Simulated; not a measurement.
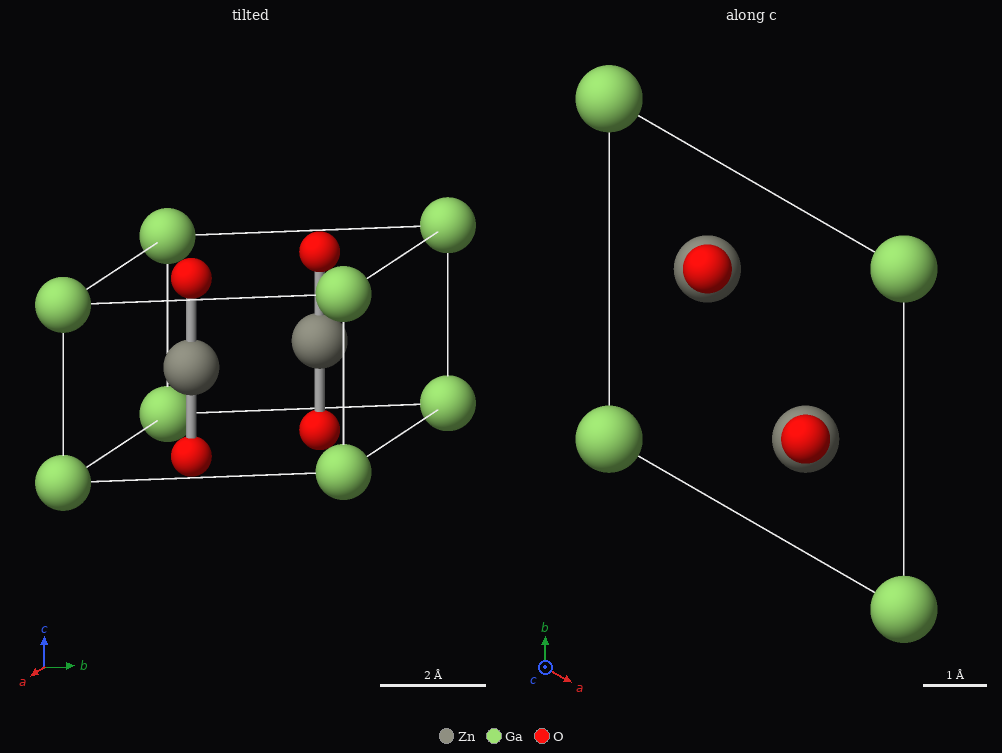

The image is a ball-and-stick drawing of a crystal, viewed slightly off an axis and along the c axis. Lines trace the edges of the conventional unit cell. Cell: a = 5.44 Å, b = 5.44 Å, c = 3.54 Å, α = 90.00°, β = 90.00°, γ = 120.00°.

The structure was taken from a random cell made by a generator, so it need not be a real form of the compound. Earlier steps of the study, as a rule a relaxation of our own, may have changed the cell and positions, so they can lie some per cent off the listed ones. A calculation with the program used it as input.

Describe the crystal.

Formula: Zn₂GaO₂. It belongs to space group P6/mmm (No. 191) and has a primitive hexagonal lattice. The cell has 5 atoms, namely 2 Zn, 1 Ga, 2 O. The neighbours of Zn are two O in a linear arrangement at about 1.8 Å. Each O has two Zn in a linear arrangement at about 1.8 Å. The bonds build ZnO chains along [001]; Ga atoms get no bond from the drawing's distance rule.

Run with DFT PBE, scalar-relativistic, plane waves, PAW and these settings: a basis cut at 420 eV, k-points on a 12×12×10 grid, Gaussian smearing of 0.1 eV, no spin polarisation.

Predict the gap.

No gap: in this calculation bands cross the Fermi level.

Predict the Bader charges.

Zn +0.98 e; Ga +0.33 e; O -1.15 e.

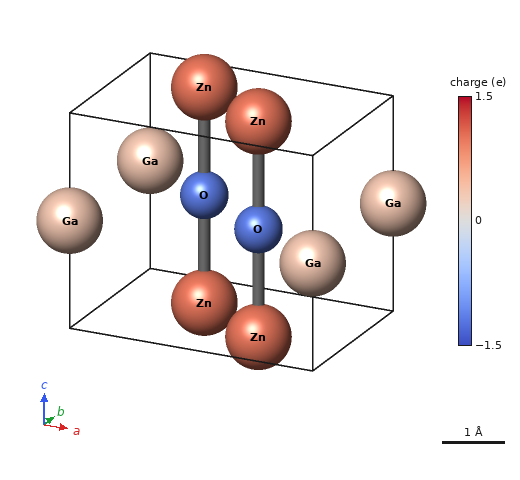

The atoms coloured by those charges. The run's cell of 5 atoms is drawn, so axes and origin can differ from the first picture.

Has the structure come to rest?

Yes. All forces vanish to within 0.01 eV/Å. The pressure is 0.0 GPa, close to zero.

The PBE single point behind this (5 atoms in its input) took 86 s on one thread of Arm Neoverse V1, with a peak memory of 0.65 GiB. The command was `dft run input.yaml --threads 1 --pin off --max-ram 2560MiB --backend cpu --events-out ev --progress --plain --runs-dir out`. The host was shared with other jobs. The program was a development build.
